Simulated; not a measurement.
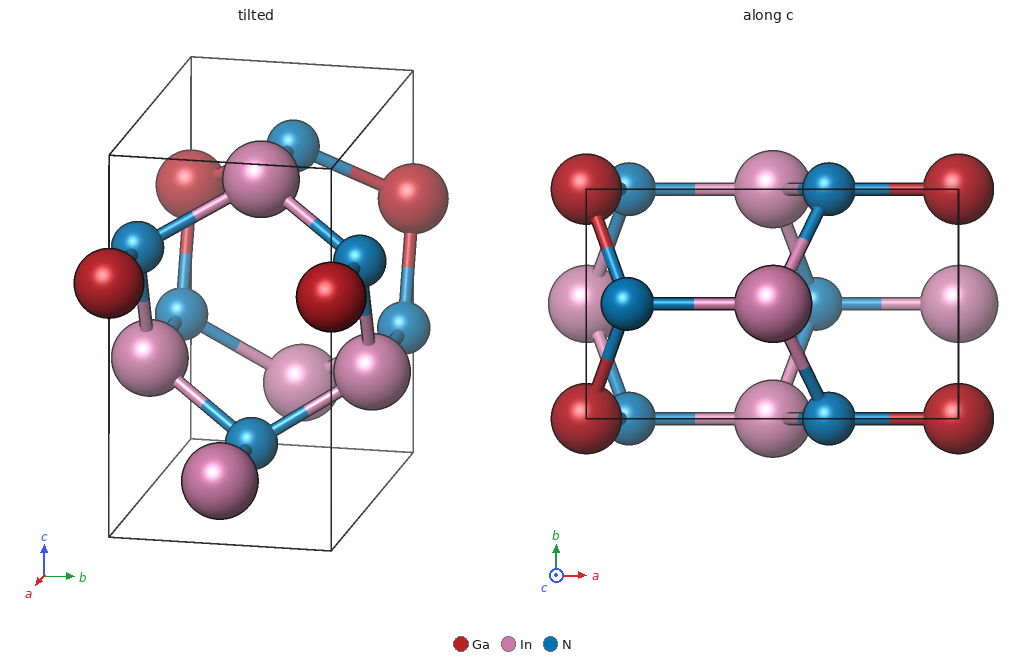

An orthographic ball-and-stick view of the structure, slightly off an axis and along the c axis. The conventional unit cell is outlined; an atom on or near a face, edge or corner is repeated at each equivalent position.

In₃GaN₄, space group Pm (No. 6), a = 5.590 Å, b = 3.447 Å, c = 6.003 Å, α = 90.00°, β = 90.09°, γ = 90.00°. Provenance: a structure type filled with these elements by a generator (whether the compound takes this form wasn't checked). Earlier steps of the study, as a rule a relaxation of our own, may have changed the cell and positions, so they can lie some per cent off the listed ones. A calculation with the program used it as input.

This one geometry was computed with an electronic-structure code (DFT, plane waves, PAW) at four levels of theory: PBE with spin-orbit coupling, HSE06, r2SCAN and PBE. It was relaxed beforehand with r2SCAN.

### Which level gives the highest pressure at this volume, and what does that say about its equilibrium volume?

Highest: PBE with spin-orbit coupling (4.3 GPa) and PBE (4.4 GPa), which points to the largest equilibrium volume. Lowest, with the smallest volume: HSE06 (-1.1 GPa). Levels within 0.5 GPa of each other can't be told apart.

### How does the band gap change with the level of theory?

PBE: a gap of 0.05 eV, direct; PBE with spin-orbit coupling: a gap of 0.05 eV, direct; r2SCAN: a gap of 0.34 eV, direct; HSE06: a gap of 1.04 eV, direct.

### Collect the results in a table.

| level | cutoff (eV) | k-mesh of the run's cell | gap (eV) | pressure (GPa) |
| --- | --- | --- | --- | --- |
| PBE with spin-orbit coupling | 420 | 6×8×4 | 0.05 | 4.3 |
| HSE06 | 420 | 4×4×4 | 1.04 | -1.1 |
| r2SCAN | 500 | 6×8×4 | 0.34 | 0.0 |
| PBE | 420 | 6×8×4 | 0.05 | 4.4 |

Gaps are taken on the k-mesh, the band path or extra points of each run.

Timing: 4 timed runs behind this (inputs of 8 atoms) took 17 s to 2.5 min of wall time each, on 4 threads of Arm Neoverse V2. Of these: PBE band structure, 17 s; r2SCAN single point, 25 s; HSE06 single point, 2.5 min. Launch command: `dft run input.yaml --threads 4 --pin off --max-ram 6451MiB --backend cpu --events-out ev --progress --plain --runs-dir out`. The times give a sense of scale, and aren't a controlled comparison. The hosts were shared, so the times are rough. The program was a development build.
